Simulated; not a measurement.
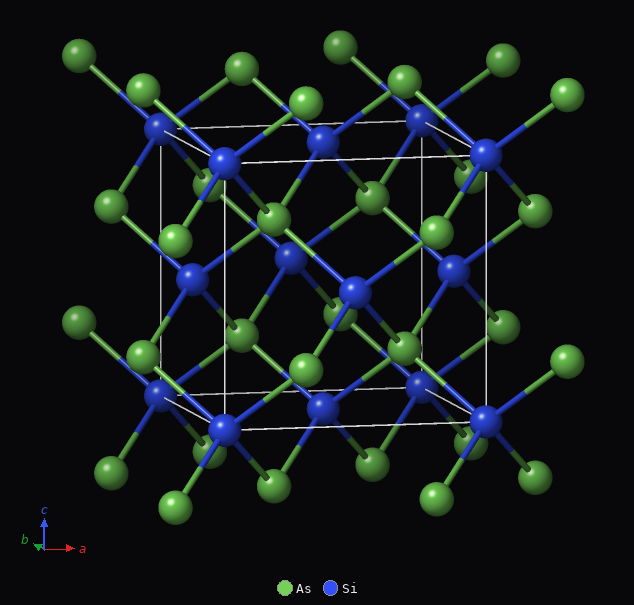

The figure gives a ball-and-stick picture of the atoms, viewed slightly off an axis. One conventional unit cell is outlined, and atoms on its boundary appear in each equivalent place. Bonded atoms from the next cells complete the picture. Cell: a = 5.46 Å, b = 5.46 Å, c = 5.46 Å, α = 90.00°, β = 90.00°, γ = 90.00°.

The picture shows a generated cell, made by putting these elements into a known structure type (the compound may or may not exist in this form); the geometry isn't optimised. It went into a calculation with the program.

Question: Describe the arrangement of the atoms.

Answer: The stoichiometry is SiAs. Symmetry: F-43m (No. 216), face-centred cubic lattice. This arrangement goes by the name zinc blende (sphalerite type). Content of the cell: 4 Si, 4 As (Z = 4). Each As atom has four Si in a tetrahedral arrangement at about 2.4 Å around it. Si sits among four As in a tetrahedral arrangement at about 2.4 Å. The bonds build a three-dimensional framework.

Electronic-structure method: DFT, PAW plane waves, PBE, spin-orbit. Parameters: 420 eV cutoff, k-points about 0.18 Å⁻¹ apart, Fermi-Dirac smearing of 0.1 eV, no moments seeded, so the run stays non-magnetic, spinor wavefunctions.

Question: What is the band gap, if any?

Answer: No gap: in this calculation bands cross the Fermi level.

Question: What are the atomic charges by Bader's partition?

Answer: Si +0.87 e; As -0.87 e.

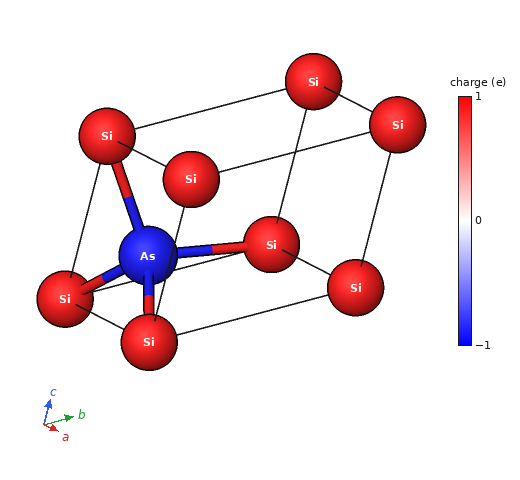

The atoms coloured by those charges. The run's cell of 2 atoms is drawn, so axes and origin can differ from the first picture.

Question: Does the calculation find this structure at rest?

Answer: No. All forces vanish to within 0.01 eV/Å. The pressure is 8.8 GPa, so the cell would expand.

The run behind this (2 atoms in its input) took 26 s (wall time) on 2 threads (processor not recorded). Launch command: `dft run input.yaml --threads 2 --pin off --max-ram 5120MiB --backend cpu --events-out ev --progress --plain --runs-dir out`. The program was a development build.
